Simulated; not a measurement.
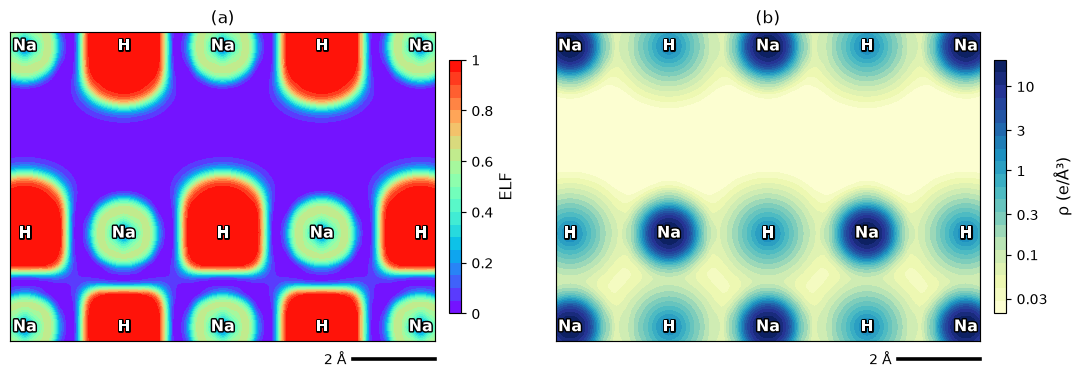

Figure. NaH. (a) electron localisation function; (b) valence electron density on the (110) plane of the conventional cell.

Space group P6₃/mmc; started from the wurtzite prototype, which need not be the ambient phase.

Computed with an electronic-structure code, DFT, PBE, plane waves, PAW.

Core electrons are frozen (PAW), and the valence fields are smoothed inside the atomic spheres.

Q: What do the fields say about this system?

A:
- The section cuts through Na and H sites.
- Na–H (2.28 Å): the density is about 0.1 e/Å³ at the midpoint; the ELF climbs to about 1 towards the hydrogen (a hydride-like H with a filled shell, bound largely ionically).
- Na–H (2.41 Å): ρ at the midpoint is about 0.08 e/Å³; the ELF climbs to about 1 towards the hydrogen; a hydride-like H with a filled shell, bound largely ionically.
- Between the atoms the lowest density in this plane is 0.007 e/Å³.
- The features right at Na lie inside the PAW spheres, where the map follows smoothed inner orbitals and isn't to be read closely.

Q: Does the calculation give a band gap?

A: It is gapped, with a Kohn–Sham gap of 3.3 eV on the k-point mesh (the band edges may lie off the mesh, which would make the gap smaller).

The PBE band structure behind this (4 atoms in its input) took 1.6 s of wall time on 2 threads of Intel Xeon 6975P-C (Granite Rapids), with a peak memory of 0.42 GiB. Launch command: `dft run input.yaml --threads 2 --pin off --max-ram 2211MiB --backend cpu --events-out ev --progress --plain --runs-dir out`. The host was shared, and the program was a development build.
